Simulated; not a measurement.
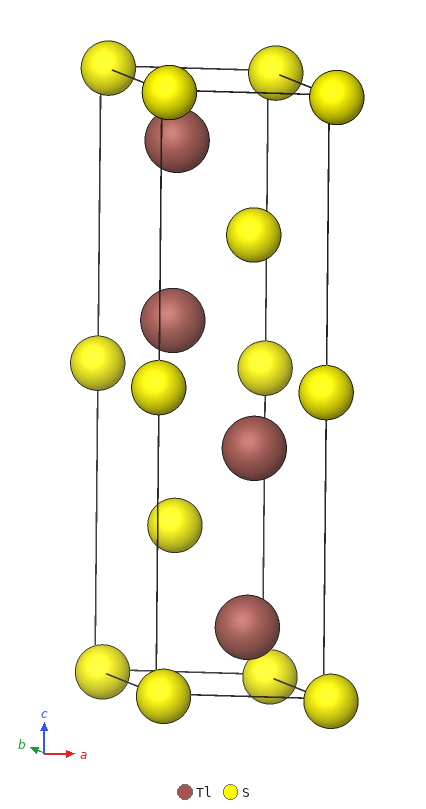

Shown here is a spheres-only view of the crystal, taken slightly off an axis. The lines enclose the cell (the run's own, in a reduced setting); boundary atoms appear with their images.

```xyz
8
Lattice="-4.0398 -0.1098 -0.0065 1.9248 -3.6559 -0.0546 0.0233 0.2382 14.7414" Properties=species:S:1:pos:R:3 pbc="T T T"
Tl   -2.0403   -1.2355    1.4848
Tl   -0.0101   -2.2972    8.7212
Tl   -2.1654   -1.1206    5.8661
Tl   -0.0601   -2.2708   13.1136
S     1.7580   -3.3556   14.6389
S    -2.1028   -3.5966    7.4193
S    -0.1125   -2.4072    3.7164
S    -2.0762   -1.1834   11.0492
```

Electronic-structure method: DFT, PAW plane waves, HSE06. Parameters: a kinetic-energy cutoff of 420 eV, k-points about 0.60 Å⁻¹ apart, Fermi-Dirac smearing of 0.1 eV, no spin polarisation.

**What net charge does each kind of atom have (Bader)?**

Tl +0.75 to +0.82 e; S -0.81 to -0.74 e.

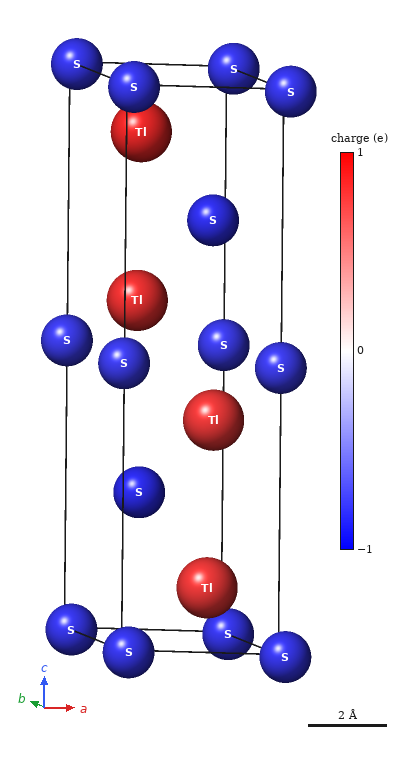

The atoms coloured by those charges.

Where the cell comes from: a generated cell, made by putting these elements into a known structure type (the compound may or may not exist in this form), with the atoms shaken. No relaxation was applied. It was the input of a calculation with the program.

At this level of theory the cell isn't at rest (force components up to 2.0 eV/Å), so its distances can differ from those at equilibrium, the more so the softer the solid.

Timing: the run behind this (8 atoms in its input) took 84 s of wall time on 2 threads (processor not recorded). The program was a development build.
